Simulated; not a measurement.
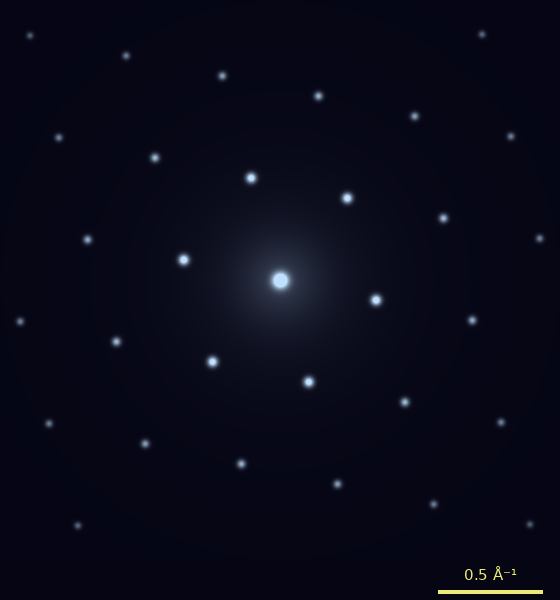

Kinematic zone-axis pattern, calculated for 200 keV electrons with B = 0.5 Å².

Describe the geometry of this pattern.

The spots form a centred rectangular net whose two shortest vectors correspond to d = 2.11 Å and 1.96 Å, 62.4° apart.

What is the point symmetry of the pattern, intensities included?

2mm.

What was simulated?

This cannot be fixed from one zone alone; the pattern is [201] of ThH2, space group I4/mmm (No. 139), a = 4.22 Å, c = 5.18 Å. The net vectors are 0 2 0 and 1 1 -2. Structure: the input geometry of an electronic-structure calculation (not necessarily at equilibrium).

Time and hardware: a run of the PBEsol single point behind this took 0.6 s of wall time on 4 threads of Intel Xeon Platinum 8375C (Ice Lake). Shared host; development build.
